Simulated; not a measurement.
# What a change does: single-point calculation on Cu

System: Cu (P6₃/mmc, 4 atoms in the cell).
Method of the first run: DFT, LDA (PW92), plane waves (420 eV) with PAW, scalar-relativistic, no spin polarisation.

Text and figures count atoms from 1; the logs count them from 0 in places.

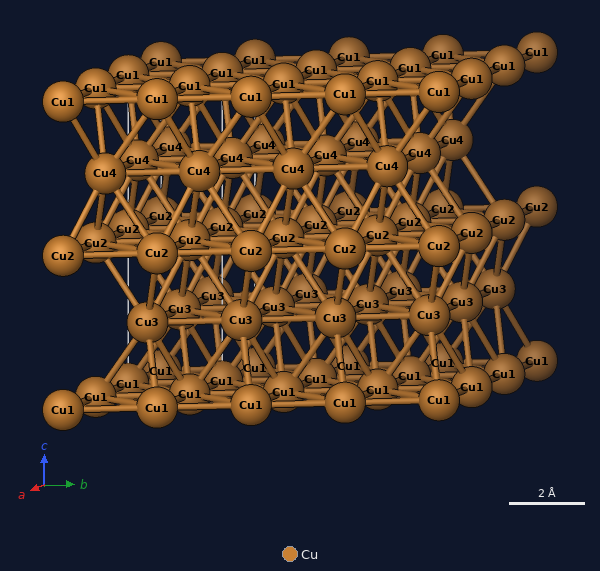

**Figure 1.** The structure (ball-and-stick view of the cell of the calculation, repeated 3 × 4 × 1, seen slightly off an axis; atoms are numbered from 1 in the order of the input). Near neighbours in the crystal (not all of them lie inside the picture): Cu has 12 Cu at 2.55 Å.

Input file, the first run:
```yaml
crystal:
  lattice:
    - [2.5527731734, 0.0, 0.0]
    - [-1.2763865867, 2.2107664182, 0.0]
    - [0.0, 0.0, 8.3405543745]
  atoms:
    - { symbol: Cu, position: [0.0, 1.0, 1.0] }
    - { symbol: Cu, position: [1.0, 1.0, 0.5] }
    - { symbol: Cu, position: [0.3333333333, 0.6666666667, 0.25] }
    - { symbol: Cu, position: [0.6666666667, 0.3333333333, 0.75] }
hamiltonian:
  xc: lda
  pseudopotentials:
    kind: paw
    paw:
      Cu: "pseudopotentials/Cu.paw"
basis:
  ecutwfc: 420
  fft_grid_basis: typed
kpoints:
  mp_grid: { grid: [19, 19, 5], shift: [0, 0, 0] }
magnetization:
  spin_polarized: false
scf:
  occupations: { method: fermi_dirac, width: 0.1 }
output:
  stress: true
  write_density: true
  write_potential: true
  elf: true
  volumetric_format: npy
```

Hardware: 2 threads of an Arm (aarch64) CPU, shared host.

Output, shortened to warnings, some set-up lines, iterations and results (the first run):
```
Warning: [file] the record states the generating functional pbe (its physics header spells it `PBE`), which answers neither for hamiltonian.xc's functional nor for the lda family's — results may be inconsistent (PPs are generated against a specific XC)
Basis set: ecut = 420 eV, 945 PW (Γ)
Symmetry: 24 space group operations
k-points: 120 of 1805
Initial density: superposition of atomic densities (neutral atoms: chi_scale 0, normalization atom), corrected by the library's trained network
[...]
SCF iter   1: F=—  HF=-26222.776129 eV  |F-HF|=—  |Δ(HF+E_count)|=         —  Δρ=2.42e-2  dr2=1.25e-1  ethr=1.77e-3  ⟨swp⟩=5.2  Hψ=17230  notcnv=0  defer=153
SCF iter   2: F=—  HF=-26222.746274 eV  |F-HF|=—  |Δ(HF+E_count)|=   2.99e-2  Δρ=2.45e-3  dr2=9.71e-4  ethr=1.64e-4  ⟨swp⟩=2.0  Hψ=9626  notcnv=0  defer=219
SCF iter   3: F=—  HF=-26222.745358 eV  |F-HF|=—  |Δ(HF+E_count)|=   9.16e-4  Δρ=2.64e-3  dr2=1.32e-3  ethr=1.28e-6  ⟨swp⟩=2.0  Hψ=9416  notcnv=0  defer=219
SCF iter   4: F=—  HF=-26222.744948 eV  |F-HF|=—  |Δ(HF+E_count)|=   4.10e-4  Δρ=9.65e-4  dr2=1.69e-4  ethr=1.28e-6  ⟨swp⟩=2.4  Hψ=7846  notcnv=0  defer=219
SCF iter   5: F=—  HF=-26222.744913 eV  |F-HF|=—  |Δ(HF+E_count)|=   3.59e-5  Δρ=2.90e-4  dr2=1.74e-5  ethr=2.23e-7  ⟨swp⟩=1.1  Hψ=5325  notcnv=0  defer=219
SCF iter   6: F=—  HF=-26222.744914 eV  |F-HF|=—  |Δ(HF+E_count)|=   1.31e-6  Δρ=6.47e-5  dr2=9.87e-7  ethr=2.29e-8  ⟨swp⟩=1.0  Hψ=5304  notcnv=0  defer=219
SCF iter   7: F=-26222.744913 eV  HF=-26222.744914 eV  |F-HF|=7.04e-8  |Δ(HF+E_count)|=   2.90e-7  Δρ=1.35e-5  dr2=9.47e-8  ethr=1.32e-10  ⟨swp⟩=12.2  Hψ=43820  notcnv=0
SCF 1 converged in 7 iterations: F = -26222.744913 eV  dr2 = 9.47e-8
  Residual-converged pass: ⟨swp⟩=1.0  Hψ=6001  notcnv=0  max |occ|·‖R‖ = 7.0e-9 eV (tolerance 1.0e-8 eV)  dr2=9.47e-8  dr2_onsite=2.93e-8  max |Δocc| = 2.4e-11
SCF converged after 7 iterations
Free energy (F): -26222.744913 eV
Harris-Foulkes:  -26222.744914 eV  (|F-HF|=7.04e-8)
Internal energy: -26222.705047 eV  (E = F + TS)
E sigma→0 (E₀):  -26222.724980 eV
Entropy (-TS):   -0.039867 eV (-9.967 meV/atom)
Fermi energy:    16.425083 eV
--- Per-component energies (eV) ---
  E_band       = -1450.796212
  E_kinetic    = 1201.977369
  E_local      = -16184.793528  (includes V_loc(G=0)·N_el)
  E_nonlocal   = 1575.948186
  E_hartree    = 7112.889503
  E_xc         = -356.564841
  E_vxc        = -462.441163  (∫ρ·V_xc dr)
  E_paw        = -6372.457874  (= ΣΔE_a)
  E_vpaw       = -1807.269436  (= ΣTr[D̂ρ^β])
  E_aug_tail   = 0.000738  (compensation charges beyond the density's cutoff)
  E_ewald      = -13201.503240
  E_core_change = 1.798640  (= ΣΔE_core)
  E_smearing   = -0.039867  (= −TS)
  E_closure    = -0.000000  (closes the sum)
  Σ components = -26222.744913   (vs F -26222.744913, Δ=0.00e0)
--- Stress (GPa, compression-positive) ---
      -12.273425       0.000000       0.000000
        0.000000     -12.273425       0.000000
        0.000000       0.000000     -11.471615
  P = ⅓ Tr σ = -12.0062 GPa (-120.062 kbar)
```

For the second run the input was changed thus:
```diff
-    - [2.5527731734, 0.0, 0.0]
-    - [-1.2763865867, 2.2107664182, 0.0]
-    - [0.0, 0.0, 8.3405543745]
+    - [2.5208601632, 0.0, 0.0]
+    - [-1.2604300816, 2.1831289407, 0.0]
+    - [0.0, 0.0, 8.2362865143]
```

Predict how the results change.

With the same functional and potentials, the second run lies 25.8 meV per atom lower. The pressure goes from −12.01 to −6.77 GPa. The volume per atom goes from 11.77 to 11.33 Å³. The cell is scaled evenly with the atoms at fixed fractional positions, so −ΔP/Δ ln V estimates the bulk modulus midway between the two volumes: about 140 GPa. The SCF takes 8 iterations against 7. The plane waves at Γ go from 945 to 909.

Output, shortened to warnings, some set-up lines, iterations and results (the second run):
```
Warning: [file] the record states the generating functional pbe (its physics header spells it `PBE`), which answers neither for hamiltonian.xc's functional nor for the lda family's — results may be inconsistent (PPs are generated against a specific XC)
Basis set: ecut = 420 eV, 909 PW (Γ)
Symmetry: 24 space group operations
k-points: 120 of 1805
Initial density: superposition of atomic densities (neutral atoms: chi_scale 0, normalization atom), corrected by the library's trained network
[...]
SCF iter   1: F=—  HF=-26222.878764 eV  |F-HF|=—  |Δ(HF+E_count)|=         —  Δρ=2.42e-2  dr2=1.19e-1  ethr=1.77e-3  ⟨swp⟩=5.2  Hψ=17310  notcnv=0  defer=149
SCF iter   2: F=—  HF=-26222.849534 eV  |F-HF|=—  |Δ(HF+E_count)|=   2.92e-2  Δρ=2.51e-3  dr2=9.82e-4  ethr=1.57e-4  ⟨swp⟩=2.0  Hψ=9620  notcnv=0  defer=221
SCF iter   3: F=—  HF=-26222.848658 eV  |F-HF|=—  |Δ(HF+E_count)|=   8.77e-4  Δρ=2.63e-3  dr2=1.25e-3  ethr=1.29e-6  ⟨swp⟩=2.0  Hψ=9192  notcnv=0  defer=221
SCF iter   4: F=—  HF=-26222.848261 eV  |F-HF|=—  |Δ(HF+E_count)|=   3.97e-4  Δρ=9.59e-4  dr2=1.61e-4  ethr=1.29e-6  ⟨swp⟩=2.3  Hψ=7861  notcnv=0  defer=221
SCF iter   5: F=—  HF=-26222.848229 eV  |F-HF|=—  |Δ(HF+E_count)|=   3.12e-5  Δρ=2.80e-4  dr2=1.62e-5  ethr=2.12e-7  ⟨swp⟩=1.1  Hψ=5340  notcnv=0  defer=221
SCF iter   6: F=—  HF=-26222.848220 eV  |F-HF|=—  |Δ(HF+E_count)|=   9.33e-6  Δρ=4.69e-5  dr2=5.61e-7  ethr=2.14e-8  ⟨swp⟩=1.0  Hψ=5298  notcnv=0  defer=221
SCF iter   7: F=—  HF=-26222.848220 eV  |F-HF|=—  |Δ(HF+E_count)|=   1.33e-7  Δρ=2.04e-5  dr2=1.67e-7  ethr=1.32e-10  ⟨swp⟩=11.7  Hψ=39224  notcnv=0
SCF iter   8: F=-26222.848220 eV  HF=-26222.848220 eV  |F-HF|=6.30e-9  |Δ(HF+E_count)|=   2.95e-8  Δρ=4.08e-6  dr2=1.01e-8  ethr=1.32e-10  ⟨swp⟩=7.0  Hψ=30133  notcnv=0
SCF 1 converged in 8 iterations: F = -26222.848220 eV  dr2 = 1.01e-8
SCF converged after 8 iterations
Free energy (F): -26222.848220 eV
Harris-Foulkes:  -26222.848220 eV  (|F-HF|=6.30e-9)
Internal energy: -26222.809482 eV  (E = F + TS)
E sigma→0 (E₀):  -26222.828851 eV
Entropy (-TS):   -0.038738 eV (-9.685 meV/atom)
Fermi energy:    17.260554 eV
--- Per-component energies (eV) ---
  E_band       = -1395.824593
  E_kinetic    = 1204.005913
  E_local      = -15905.434147  (includes V_loc(G=0)·N_el)
  E_nonlocal   = 1574.512577
  E_hartree    = 6999.731928
  E_xc         = -358.060899
  E_vxc        = -464.406210  (∫ρ·V_xc dr)
  E_paw        = -6370.735660  (= ΣΔE_a)
  E_vpaw       = -1803.972771  (= ΣTr[D̂ρ^β])
  E_aug_tail   = 0.000785  (compensation charges beyond the density's cutoff)
  E_ewald      = -13368.628617
  E_core_change = 1.798640  (= ΣΔE_core)
  E_smearing   = -0.038738  (= −TS)
  E_closure    = -0.000000  (closes the sum)
  Σ components = -26222.848220   (vs F -26222.848220, Δ=0.00e0)
--- Stress (GPa, compression-positive) ---
       -7.061772       0.000000       0.000000
        0.000000      -7.061772       0.000000
        0.000000       0.000000      -6.177412
  P = ⅓ Tr σ = -6.7670 GPa (-67.670 kbar)
```

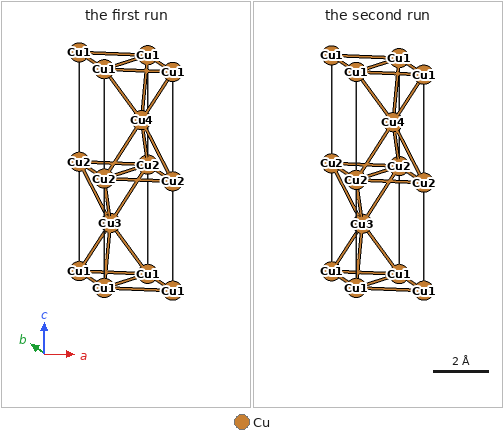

**Figure 2.** The two input geometries at one scale (ball-and-stick view of the cell of the calculation, seen slightly off an axis). No atom moves by more than 0.005 Å relative to the cell. Cell: a = b 2.553 → 2.521 Å (−1.3 %), c 8.341 → 8.236 Å (−1.3 %). Volume −3.7 %. Among the contacts that change: Cu1–Cu1 2.553 → 2.521 Å.

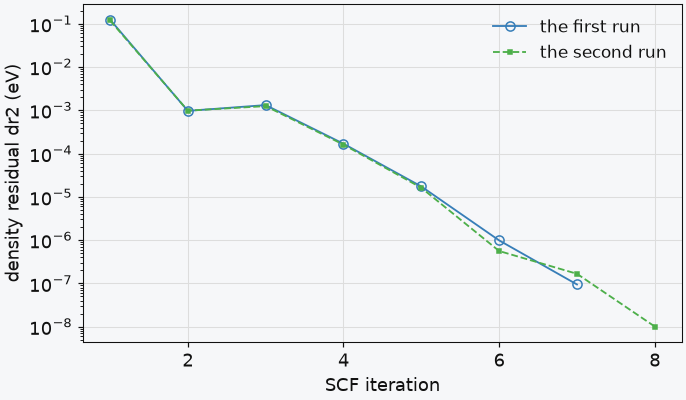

**Figure 3.** Convergence of the two runs: density residual dr2 against the SCF iteration. The first run takes 7 iterations in all, and the second run takes 8.

The two runs side by side:

| quantity | the first run | the second run |
| --- | --- | --- |
| outcome | converged | converged |
| free energy per atom (eV) | −6555.6862 | −6555.7121 |
| energy per atom, smearing taken to zero (eV) | −6555.6812 | −6555.7072 |
| pressure (GPa) | −12.01 | −6.77 |
| volume per atom (Å³) | 11.77 | 11.33 |
| SCF iterations | 7 | 8 |
| irreducible k-points | 120 | 120 |
| plane waves at Γ | 945 | 909 |
| wall time (shared host) | 13 s | 13 s |

For both runs: Warnings: the PAW datasets were made with another functional. For the first run: The cell is under a tension of 12.0 GPa at this level, so it is not at its volume of zero pressure. For the second run: The cell is under a tension of 6.8 GPa at this level, so it is not at its volume of zero pressure.
